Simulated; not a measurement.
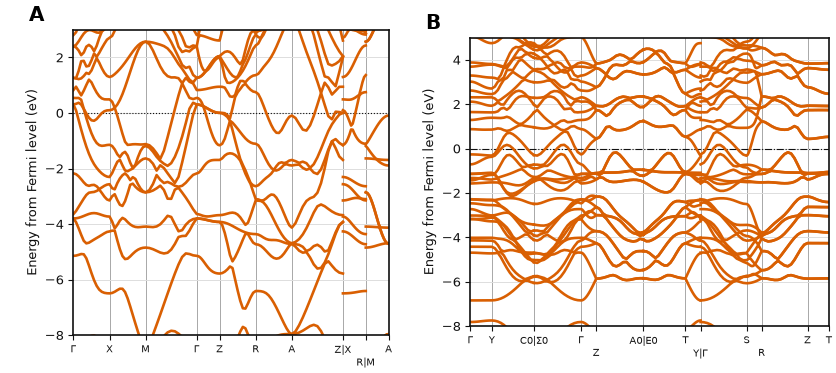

Two computed band structures (energies from the Fermi level, put mid-gap where there is a gap).

Match each plot to its system.
1. As₂S₃, space group Cmcm, 10 atoms in the cell; PBE, the program
2. Nb₂B₃, space group P-4m2 (No. 115), 5 atoms in the cell; PBE, the program

Answer. A is 2 (Nb₂B₃: metal, path Γ–X–M–Γ–Z–R–A–Z|X–R|M–A); B is 1 (As₂S₃: metal, path Γ–Y–C0|Σ0–Γ–Z–A0|E0–T–Y|Γ–S–R–Z–T).

Time and hardware: of two timed runs behind this (PBE single point), the shorter took 1.9 min of wall time and the longer 4.9 min, on one thread of AMD EPYC 9R14 (Zen 4) or Intel Xeon Platinum 8259CL (Skylake/Cascade Lake). Shared hosts; development build.
